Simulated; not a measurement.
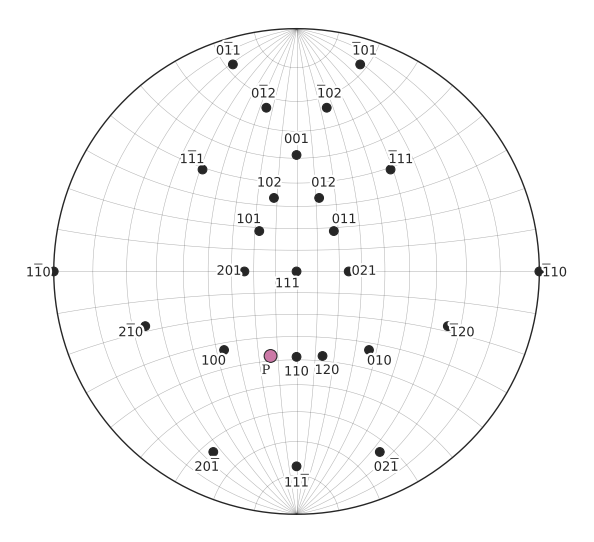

Crystal: Cl, the geometry relaxed with DFT r2SCAN, scalar-relativistic, plane waves, PAW; the starting structure was generated, so it need not be a known form of this composition. Stereographic projection of plane normals (upper hemisphere) centred on (1 1 1). All values are computed from the atomic coordinates in the standard setting (tolerance 0.002 Å).

a = 3.659 Å, b = 3.659 Å, c = 2.280 Å, α = 90.00°, β = 90.00°, γ = 120.00°.

**Index the pole marked P.**

P is (2 1 0), in four indices (2 1 −3 0), 40.0° from the centre.

**What is the angle between the normals of (0 −1 1) and (1 1 0), and what are their d_hkl = 1/|g|?**

120.4°; d = 1.851 Å and 1.830 Å.

Time and hardware: the r2SCAN cell relaxation behind this needed 13 s of wall time on one thread (processor not recorded). The program was a development build.
